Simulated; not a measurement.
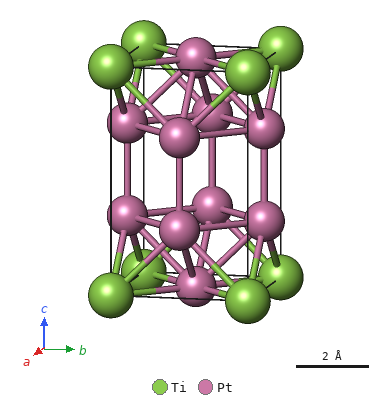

We look at a ball-and-stick model of the crystal slightly off an axis. The edges of the conventional unit cell are marked. Cell: a = 3.91 Å, b = 3.91 Å, c = 6.45 Å, α = 90.00°, β = 90.00°, γ = 90.00°.

The initial geometry was a random cell made by a generator, so it need not be a real form of the compound. Earlier steps of the study may have refined or changed the cell and positions. It was run through an electronic-structure code as a DFT input.

Describe the arrangement of the atoms.

The structure is one of TiPt5. It takes space group P4/mmm (No. 123) on a primitive tetragonal lattice. Counting shared atoms by their share gives 1 Ti, 5 Pt, or 6 atoms. Each Ti has twelve Pt in a cuboctahedral arrangement at about 2.7 Å. Pt takes two kinds of site: 4i with seven Pt and two Ti (about 2.6 to 2.8 Å to Pt, 2.7 Å to Ti); 1c with eight Pt and four Ti in a cuboctahedral arrangement (about 2.7 Å to Pt, 2.8 Å to Ti). The bonds build a three-dimensional framework.

The calculation used DFT PBE, scalar-relativistic, plane waves, PAW, with a cutoff energy of 420 eV, a 10×10×6 mesh of k-points, Gaussian smearing of 0.1 eV, no spin polarisation.

Is the electronic structure metallic or gapped?

No gap: in this calculation bands cross the Fermi level.

What does a Bader analysis give?

Ti +1.59 e; Pt -0.40 to -0.30 e.

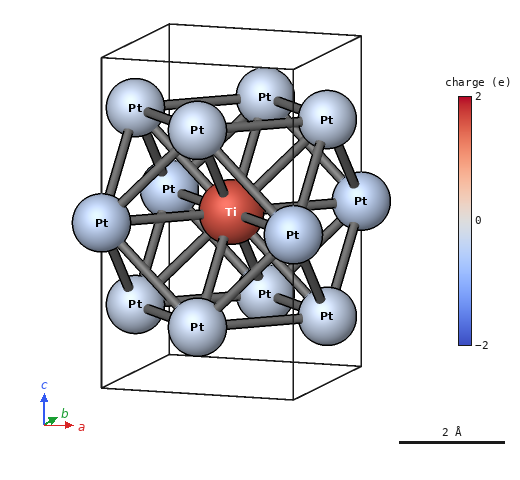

The atoms coloured by those charges. The run's cell of 6 atoms is drawn, so axes and origin can differ from the first picture.

Can this geometry be taken as optimised?

Yes. All forces vanish to within 0.01 eV/Å. The pressure is 0.0 GPa, close to zero.

Time and hardware: the PBE single point behind this (6 atoms in its input) took 74 s of wall time on one thread of Intel Xeon 6975P-C (Granite Rapids). The command was `dft run input.yaml --threads 1 --pin off --max-ram 2560MiB --backend cpu --events-out ev --progress --plain --runs-dir out`. The host was shared, and the program was a development build.
